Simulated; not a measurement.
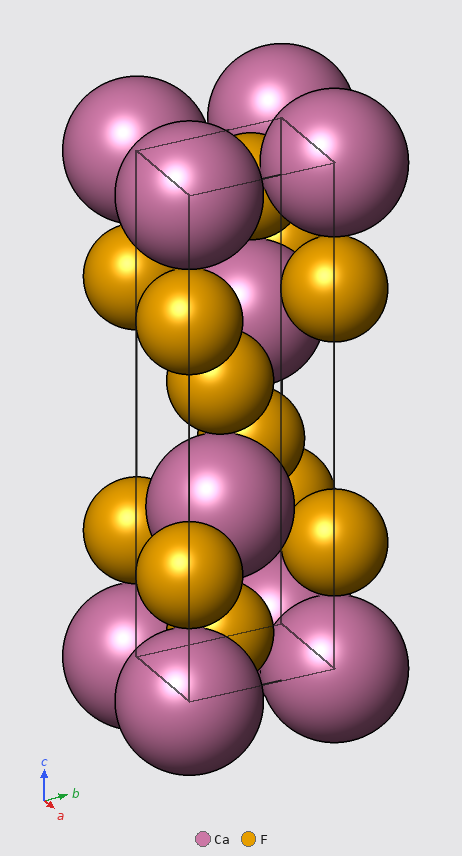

An orthographic space-filling view of the structure, slightly off an axis. One conventional unit cell is framed, with atoms on its boundary repeated.

CaF₂, space group R-3m (No. 166), a = 3.846 Å, b = 3.846 Å, c = 9.768 Å, α = 90.00°, β = 90.00°, γ = 120.00°. The cell started as a structure type filled with these elements by a generator (whether the compound takes this form wasn't checked). The cell was then strained or its atoms displaced on purpose. An electronic-structure calculation with the program was run on it.

This one geometry was computed with an electronic-structure code (DFT, plane waves, PAW) at three levels of theory: PBE, HSE06 and r2SCAN. It was relaxed with r2SCAN and then strained.

> Which level gives the highest pressure at this volume, and what does that say about its equilibrium volume?

Highest: PBE (0.3 GPa), which points to the largest equilibrium volume. Lowest, with the smallest volume: r2SCAN (-2.9 GPa). Levels within 0.5 GPa of each other can't be told apart.

> How does the band gap change with the level of theory?

PBE: a gap of 7.16 eV, indirect; r2SCAN: a gap of 7.82 eV, indirect; HSE06: a gap of 9.22 eV, indirect.

> Collect the results in a table.

| level | cutoff (eV) | k-mesh of the run's cell | gap (eV) | pressure (GPa) |
| --- | --- | --- | --- | --- |
| PBE | 420 | 8×8×8 | 7.16 | 0.3 |
| HSE06 | 420 | 6×6×6 | 9.22 | -1.6 |
| r2SCAN | 500 | 8×8×8 | 7.82 | -2.9 |

Gaps are taken on the k-mesh, the band path or extra points of each run.

Wall time of the runs with 3 atoms in the input: PBE single point, 0.96 s; r2SCAN single point, 1.8 s; HSE06 single point, 26 s. They ran on 4 threads of Arm Neoverse V2. Launch command: `dft run input.yaml --threads 4 --pin off --max-ram 3686MiB --backend cpu --events-out ev --progress --plain --runs-dir out`. This isn't a like-for-like benchmark. The hosts were shared, so the times are rough. The program was a development build.
